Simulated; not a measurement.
Input file:

```
crystal:
  lattice:
    - [0.0, 2.3504971257, 2.3504971257]
    - [2.3504971257, 0.0, 2.3504971257]
    - [2.3504971257, 2.3504971257, 0.0]
  atoms:
    - { symbol: Na, position: [0.5, 0.5, 0.5] }
    - { symbol: F, position: [0.0, 0.0, 0.0] }
basis:
  ecutwfc: 420
kpoints:
  mp_grid: { grid: [8, 8, 8] }
  band_path:
    path:
      - [[0.0, 0.0, 0.0], [0.5, 0.0, 0.5], [0.625, 0.25, 0.625]]
      - [[0.375, 0.375, 0.75], [0.0, 0.0, 0.0], [0.5, 0.5, 0.5], [0.5, 0.25, 0.75], [0.5, 0.0, 0.5]]
    npoints: 14
hamiltonian:
  xc: pbe
scf:
  occupations: { method: gaussian, width: 0.02 }
  n_extra_bands: 6
output:
  forces: true
  stress: true
  eigenvalues: true
  populations: true
  dos: { projected: true, de: 0.02, nscf_kmesh: { grid: [12, 12, 12] } }
  bader: true
  write_density: true
  write_potential: true
  elf: true
  volumetric_format: npy
```

Launched as:

```sh
dft run input.yaml --threads 1 --pin off --max-ram 2560MiB --backend cpu --events-out ev --progress --plain --runs-dir out
```

Below, planes, directions and counts refer to the conventional cell (a = 4.70 Å, b = 4.70 Å, c = 4.70 Å, α = 90.00°, β = 90.00°, γ = 90.00°).

Space group Fm-3m; a structure generated by program, which may or may not match a known phase.

These are results of DFT PBE, scalar-relativistic, plane waves, PAW, not measurements.

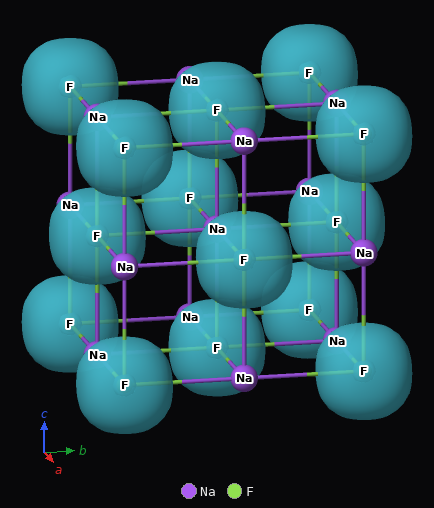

NaF. Isosurface of the electron localisation function at 0.6 (cyan), seen slightly off an axis. Core shells and regions of very low density are left out. Sticks mark near contacts.

In a PAW calculation such maps are meaningful between the atoms, not at the nuclei.

> Where are the electrons localised?

The ELF exceeds this value in four regions wrapped around F (the valence shell of each), counted in one cell of 8 atoms. Any copies at cell faces, edges or corners count once. Along the contacts the grid gives the following. Na–F (2.35 Å): the ELF is about 0.05 at the midpoint; a largely ionic contact.

Time and hardware: the PBE single point behind this (2 atoms in its input) took 9.6 s of wall time on one thread of Arm Neoverse V1, with a peak memory of 0.26 GiB. The host was shared, and the program was a development build.
